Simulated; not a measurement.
# PtS: single-point calculation (part 1 of 2)

System: PtS (P-6m2, 2 atoms in the cell).
Method: DFT LDA+U, scalar-relativistic, plane waves, PAW, Ueff = 4 eV on Pt atom 1 d, spin-polarised.

The structure was built on a prototype by a generator; it need not be a known phase. It belongs to a series of runs on one base structure; here: natural orbitals of the symmetric run, filled by rank.

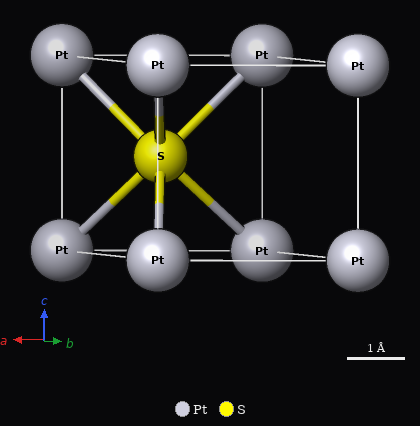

*The input geometry (ball-and-stick view of the cell of the calculation, seen at an oblique angle). An atom can appear more than once, as a periodic image.*

Near neighbours in the periodic cell (some may lie outside the picture): Pt has 6 S at 2.67 Å; S has 6 Pt at 2.67 Å.

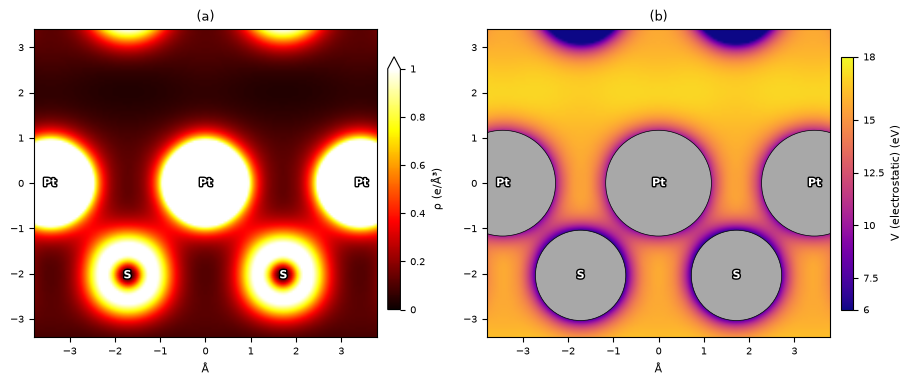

*(a) valence pseudo-density; (b) electrostatic potential (local pseudopotential plus Hartree) felt by an electron on the (110) plane of the conventional cell. Grey discs, where drawn, cover atomic cores.*

The section cuts through Pt and S sites. Pt–S (2.67 Å): the density is about 0.37 e/Å³ at the midpoint. Away from the nuclei the density in this plane falls to 0.04 e/Å³ at its lowest. Outside the cores the potential energy rises away from the atoms and is highest about 2.1 Å from the nearest atoms; outside the discs it spans about 10 eV, and its zero is arbitrary. In a PAW calculation such maps are meaningful between the atoms, not at the nuclei.

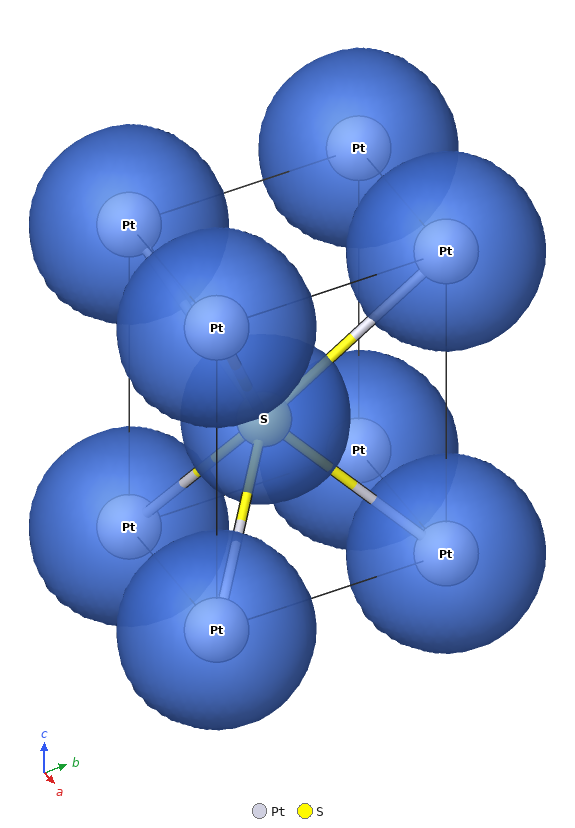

*Isosurface of the valence pseudo-density at 0.6 e/Å³ (blue), seen slightly off an axis. Sticks mark near contacts. The outline is the cell set on symmetry axes.*

At this value the density breaks into separate islands; it holds about 75 % of the electrons treated as valence (semicore included). It is pinched off along the Pt–S (2.67 Å) contacts. On the grid the lowest density along these lines, outside the cores, is 0.37 e/Å³ (Pt–S, 2.67 Å).

The input and output of the run follow.

### The input
```yaml
crystal:
  lattice:
    - [3.52876128, 0.0, 0.0]
    - [-1.76438064, 3.05599692, 0.0]
    - [0.0, 0.0, 3.44389618]
  atoms:
    - { symbol: Pt, position: [0.0, 0.0, 0.0], spin: 2.0 }
    - { symbol: S, position: [0.6666666667, 0.3333333333, 0.5] }
basis:
  ecutwfc: 420
  ecutrho_ratio: 4
kpoints:
  mp_grid: { grid: [6, 6, 6] }
hamiltonian:
  xc: lda
  hubbard:
    sites:
      - { site: 0, l: d, u_eff: 4.0, starting_ns: [{ spin: up, occupation_matrix: s0up }, { spin: down, occupation_matrix: s0down }] }
    occupation_matrices:
      s0up:
        matrix:
          - [0.97, 0.0, 0.0, 0.0, 0.0]
          - [0.0, 0.97, 0.0, 0.0, 0.0]
          - [0.0, 0.0, 0.97, 0.0, 0.0]
          - [0.0, 0.0, 0.0, 0.97, 0.0]
          - [0.0, 0.0, 0.0, 0.0, 0.97]
      s0down:
        matrix:
          - [0.97, 0.0, 0.0, 0.0, 0.0]
          - [0.0, 0.02, 0.0, 0.0, 0.0]
          - [0.0, 0.0, 0.02, 0.0, 0.0]
          - [0.0, 0.0, 0.0, 0.97, 0.0]
          - [0.0, 0.0, 0.0, 0.0, 0.97]
    ns_hold: { iters: 10 }
scf:
  occupations: { method: gaussian, width: 0.05 }
  lower_state_search: "off"
  max_iter: 150
output:
  forces: true
  stress: true
  eigenvalues: true
  populations: true
  hubbard: { sites: [{ site: 0, l: d }] }
  write_density: true
  write_potential: true
  elf: true
  volumetric_format: npy
magnetization:
  spin_polarized: true
```

Command:
```bash
dft run input.yaml --threads 2 --pin off --max-ram 3072MiB --backend cpu --events-out ev --progress --plain --runs-dir out
```

### Log
```
Pt: projections on atomic orbitals take those of the free atom [Kr 4d10 4f14] 5s2 5p6 5d9 6s1, of charge +0.00 (hamiltonian.pseudopotentials.projection_atoms); the dataset's partial waves leave at most 9.1e-5 of an orbital's norm unspanned inside its sphere
S: projections on atomic orbitals take those of the free atom [Ne] 3s2 3p4, of charge +0.00 (hamiltonian.pseudopotentials.projection_atoms); the dataset's partial waves leave at most 1.6e-7 of an orbital's norm unspanned inside its sphere
Engine: dft, aarch64-unknown-linux-gnu
Pseudopotentials: kind: paw
Pseudopotential: Pt, paw, valence charge 18, recommended cutoff 420 eV (normal), Pt.paw
Pseudopotential: S, paw, valence charge 6, recommended cutoff 420 eV (normal), S.paw
Functional definition: SPW92
  exchange = slater_x
  correlation = pw_c
Crystal: 2 atoms, lattice volume = 37.139 Å³
Basis set: ecut = 420 eV, 713 PW (Γ)
Bands: 17, of which v1, the nominal top of the filled ones, is band 12 counted from 1 (11 counted from 0)
Symmetry: 12 space group operations
Space group: P-6m2 (ITA 187), of the structure as read, at distance tolerance 3.3e-5 Å
Magnetic group: BNS 187.209 (UNI 1439), of the structure as read, at distance tolerance 3.3e-5 Å
k-points: 28 of 216 (time reversal used)
Non-local potential: Pt, projectors of the file, l = 0: 3, l = 1: 2, l = 2: 2, l = 3: 1
Non-local potential: S, projectors of the file, l = 0: 2, l = 1: 2, l = 2: 2
PAW form: soft (Blöchl's): semilocal exchange-correlation on the pseudo side does not see the compensation charge
PAW frozen core: Pt, regenerated for the run's functional, and the local potential with it (the file was generated under x = pbe(κ = 0.804, μ = 0.2195149727645171), c = pbe(β = 0.06672455060314922))
PAW frozen core: S, regenerated for the run's functional, and the local potential with it (the file was generated under x = pbe(κ = 0.804, μ = 0.2195149727645171), c = pbe(β = 0.06672455060314922))
PAW one-centre angular grid: Pt, 590 points (default); XC on 64 Gauss nodes
PAW one-centre angular grid: S, 110 points (default); XC on 64 Gauss nodes
Initial density: superposition of atomic densities (chi_scale 0.1, normalization cell)
Starting moments: Σ|m| = 2 μB on 1 of 2 sites
Initial wavefunctions: pseudopotential atomic-orbital guess
Functional: x = slater, c = lda
```

Run time: the run behind this (2 atoms in its input) needed 7.9 s of wall time on 2 threads of Arm Neoverse V1, with a peak memory of 0.32 GiB. The host was shared, and the program was a development build.
